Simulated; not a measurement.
System: LuBi, space group P-6m2 (No. 187) (cell built by us, not taken from a database).

Structure:
```yaml
crystal:
  lattice:
    - [4.23571, 0.00000, 0.00000]
    - [-2.11786, 3.66824, 0.00000]
    - [0.00000, 0.00000, 3.84046]
  atoms:
    - { symbol: Lu, position: [0.00000, 0.00000, 0.00000] }
    - { symbol: Bi, position: [0.66667, 0.33333, 0.50000] }
```

Input of one of the runs behind the figure:
```
crystal:
  lattice:
    - [4.2357145056, 0.0, 0.0]
    - [-2.1178572528, 3.668236365, 0.0]
    - [0.0, 0.0, 3.8404574012]
  atoms:
    - { symbol: Lu, position: [0.0, 0.0, 0.0] }
    - { symbol: Bi, position: [0.6666666667, 0.3333333333, 0.5] }
basis:
  ecutwfc: 420
  ecutrho_ratio: 4
kpoints:
  mp_grid: { grid: [10, 10, 8] }
  band_path:
    path:
      - [[0.0, 0.0, 0.0], [0.5, 0.0, 0.0], [0.33333333, 0.33333333, 0.0], [0.0, 0.0, 0.0], [0.0, 0.0, 0.5], [0.5, 0.0, 0.5], [0.33333333, 0.33333333, 0.5], [0.0, 0.0, 0.5]]
      - [[0.5, 0.0, 0.5], [0.5, 0.0, 0.0]]
      - [[0.33333333, 0.33333333, 0.5], [0.33333333, 0.33333333, 0.0]]
    npoints: 14
hamiltonian:
  xc: pbesol
scf:
  occupations: { method: gaussian, width: 0.05 }
output:
  forces: true
  stress: true
  eigenvalues: true
  populations: true
  hubbard: { sites: [{ species: Lu, l: f }] }
  dos: { projected: true, de: 0.02, nscf_kmesh: { grid: [15, 15, 12] } }
  bader: false
```

Method: plane-wave density functional theory, PAW datasets, Gaussian smearing 0.05 eV: equation of state, the given cell scaled in volume with shape and atoms relaxed at each volume (as far as symmetry leaves them free); third-order Birch-Murnaghan fit. Level: PBEsol, no spin polarisation.

```csv
setting,value
PAW set,soft_2
wave cutoff,420 eV
k mesh,10×10×8
symmetry use,detected
```

V(given) is 29.84 Å³/atom.

Describe the result: the energy above the given cell and pressure against V/V(given). The V/V(given) takes the values 0.96, 0.98, 1.00, 1.02, 1.04.

A third-order Birch–Murnaghan fit gives V0 = 29.88 Å³/atom, B0 = 55.7 GPa and B′ = 4.0. The energy above the given cell is 9.55 meV/atom at V/V(given) 0.96 and 7.21 meV/atom at 1.04; the lowest computed point is at V/V(given) 1.00 (0.00 meV/atom). The pressure falls from 2.564 GPa at V/V(given) 0.96 to −1.934 GPa at 1.04, and changes sign near 1.00. The solid is metallic at every point.

```json
{"V/V(given)": "0.96", "energy above the given cell (meV/atom)": "9.55", "pressure (GPa)": "2.564"}
{"V/V(given)": "0.98", "energy above the given cell (meV/atom)": "2.47", "pressure (GPa)": "1.266"}
{"V/V(given)": "1.00", "energy above the given cell (meV/atom)": "0.00", "pressure (GPa)": "0.099"}
{"V/V(given)": "1.02", "energy above the given cell (meV/atom)": "1.72", "pressure (GPa)": "-0.972"}
{"V/V(given)": "1.04", "energy above the given cell (meV/atom)": "7.21", "pressure (GPa)": "-1.934"}
```

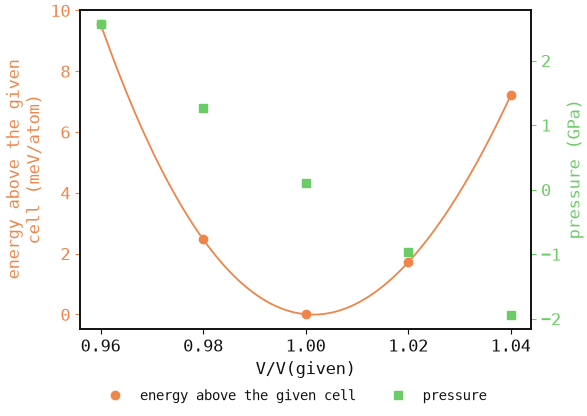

Wall times with 2 atoms in the input, where recorded: PBEsol single point, 19 s; PBEsol fixed-volume relaxation (4 runs), 18 to 20 s each. They ran on 4 threads (processor not recorded). The times give a sense of scale, and aren't a controlled comparison. The program was a development build.
